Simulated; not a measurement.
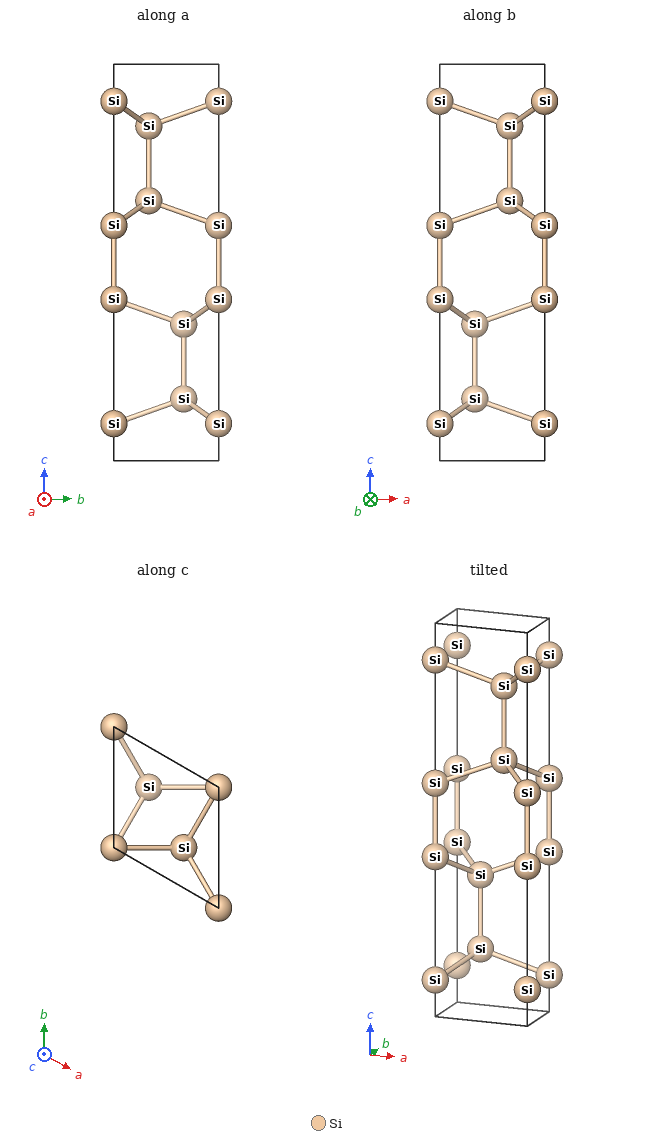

A ball-and-stick rendering, viewed along the a axis, along the b axis, along the c axis and slightly off an axis. The unit cell is outlined; an atom on or near a face, edge or corner is repeated at each equivalent position.

Lattice parameters: a = 3.836 Å, b = 3.836 Å, c = 12.578 Å, α = 89.99°, β = 90.00°, γ = 120.00°. Put a along x and b in the xy plane.

### Transcribe the picture into a POSCAR file, with free fractional coordinates to two decimals.

```
Si
1.0
     3.836    0.000    0.000
    -1.918    3.322    0.000
    -0.001    0.003   12.578
Si
8
Direct
  0.00 0.00 0.91
  0.00 0.00 0.41
  0.00 0.00 0.09
  0.33 0.67 0.16
  0.67 0.33 0.66
  0.33 0.67 0.34
  0.00 0.00 0.59
  0.67 0.33 0.84
```

The structure comes from a structure type filled with this element by a generator (whether the element takes this form wasn't checked). The picture shows the end point of a geometry optimisation with DFT, PBEsol, plane waves, PAW.

Cost: the PBEsol relaxation behind this (8 atoms in its input) took 14 s (wall time) on 4 threads of Arm Neoverse V1, with a peak memory of 0.45 GiB. The host was shared, and the program was a development build.
